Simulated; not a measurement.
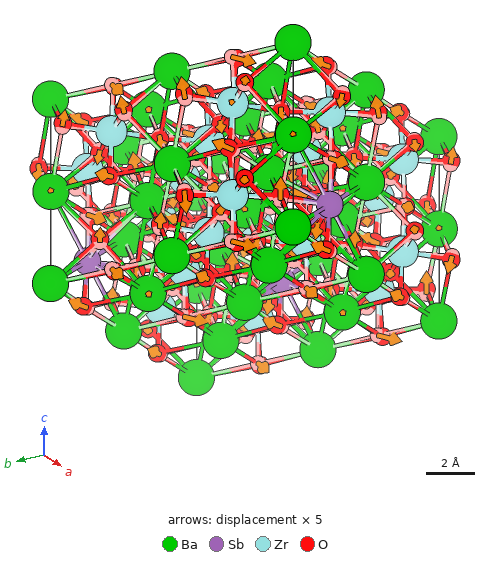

This is a relaxation of a defect cell of composition Ba8SbZr7O24. The starting structure is drawn faded, the final one solid; orange arrows show the displacements, 5 times their true length.

A ball-and-stick model of the conventional cell (2 times the calculation's cell), seen from a free direction. Lengths and directions refer to the drawn axes.

Method: DFT, PBEsol, PAW, plane waves. (plane-wave cutoff 420 eV; k-point mesh 1 × 1 × 1; mesh shifted by (0.25, 0.25, 0.25); collinear spin; atoms relaxed in a fixed cell; force threshold 0.03 eV/Å; at most 80 steps)

> Which element moves most?

Oxygen: up to 0.25 Å, against 0.06 Å for zirconium.

> What did the optimiser do to the structure, and how much energy did it gain?

After 5 accepted moves (6 points after the start) the energy has fallen by 0.349 eV per cell of the calculation. The largest force component goes from 1.3 to 0.0079 eV/Å. The line search rejected the trial step at point 1 of the run, counted from 0. An O atom moves most: 0.25 Å along [2 −1 0]. By element the largest moves are O 0.25 Å, Zr 0.06 Å, Ba 0.06 Å, Sb 0.03 Å. The cell stays as it was. Some distances before and after: Ba–O 2.943 → 3.198 Å, Ba–O 2.908 → 3.150 Å, Ba–O 3.001 → 2.765 Å, Ba–O 2.939 → 3.150 Å. Among the angles between lasting bonds that change: Sb–O–Zr 179.2° → 166.7°, Sb–O–Zr 179.6° → 167.9°, Sb–O–Zr 178.3° → 166.7°. The run took 29 s on 8 threads of Intel(R) Xeon(R) 6975P-C, peak memory 1.8 GiB.

Limits of the set-up: the periodic images lie only 8.4 Å apart, so the values are limited by the cell's size.
